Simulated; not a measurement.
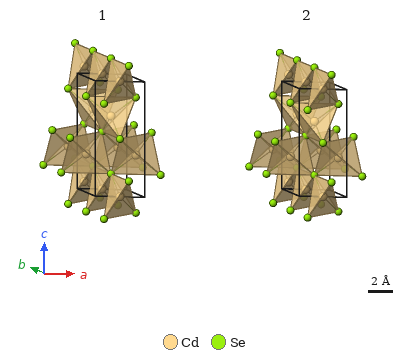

Two geometries of a crystal of CdSe (a generated structure, set up in P6_422) (coarse preliminary run), drawn at one scale. One is the start of a relaxation, the other its converged end. Style: polyhedral. Shown: the cell of the calculation, repeated 1 × 2 × 1 with one cell outlined, slightly off an axis.

Method: DFT PBE, scalar-relativistic, plane waves, PAW. Settings: plane-wave cutoff 420 eV; k-point mesh 6 × 6 × 2; occupations gaussian; smearing width 0.1 eV; no spin polarisation; cell and atoms relaxed; force threshold 0.04 eV/Å; at most 70 steps.

Question: Which geometry has the lower energy?

Answer: Structure 1 is the relaxed one. After 3 accepted moves (4 points after the start) the energy has fallen by 106 meV per atom. All forces vanish by symmetry, so only the cell relaxes. Pressure: 10.54 GPa at the start and 0.01 GPa at the end. The SCF was repeated once at an unchanged geometry on a basis and grid sized afresh for the cell, which shifted the energy by 0.6 meV per atom at most. The atoms keep their places relative to the cell (all moves are under 0.005 Å). The drawn cell changes as follows: a = b 4.129 → 4.288 Å (+3.9 %), c 9.282 → 9.953 Å (+7.2 %); the volume changes by +15.7 %. Near-neighbour distances that change, for instance: Cd–Se 2.580 → 2.711 Å. The space group stays P6_422 (No. 181). The run took 63 s on 1 thread of Arm Neoverse V1, on a shared host, peak memory 0.43 GiB.
